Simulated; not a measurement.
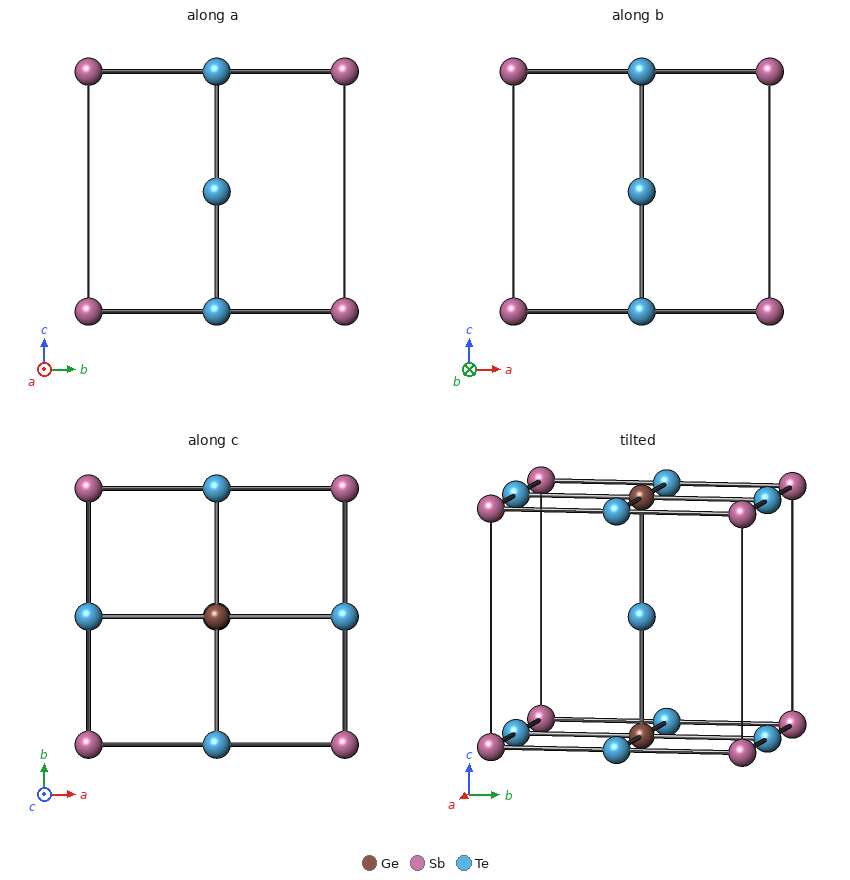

A ball-and-stick rendering, viewed along the a axis, along the b axis, along the c axis and slightly off an axis. Atoms at the boundary of the conventional unit cell (the box) are drawn once for each face, edge or corner they touch.

Lattice parameters: a = 5.9182 Å, b = 5.9182 Å, c = 5.5432 Å, α = 90.000°, β = 90.000°, γ = 90.000°.

Question: From the views, write a CIF with its space group and independent sites.

Answer:
```cif
data_structure
_symmetry_space_group_name_H-M 'P 4/m m m'
_symmetry_Int_Tables_number 123
_cell_length_a 5.9182
_cell_length_b 5.9182
_cell_length_c 5.5432
_cell_angle_alpha 90.000
_cell_angle_beta 90.000
_cell_angle_gamma 90.000
_cell_volume 194.15
loop_
_atom_site_label
_atom_site_type_symbol
_atom_site_symmetry_multiplicity
_atom_site_Wyckoff_symbol
_atom_site_fract_x
_atom_site_fract_y
_atom_site_fract_z
_atom_site_occupancy
Ge1 Ge 1 c 0.5000 0.5000 0.0000 1
Sb1 Sb 1 a 0.0000 0.0000 0.0000 1
Te1 Te 2 f 0.0000 0.5000 0.0000 1
Te2 Te 1 d 0.5000 0.5000 0.5000 1
```

The model was built from a random cell made by a generator, so it need not be a real form of the compound. Earlier steps of the study may have refined or changed the cell and positions. It was the input of a calculation with the program.

Cost: the PBE single point behind this (5 atoms in its input) took 2.5 min of wall time on one thread of Intel Xeon Platinum 8259CL (Skylake/Cascade Lake), with a peak memory of 1 GiB. Launch command: `dft run input.yaml --threads 1 --pin off --max-ram 2560MiB --backend cpu --events-out ev --progress --plain --runs-dir out`. The host was shared, so the time is rough. The program was a development build.
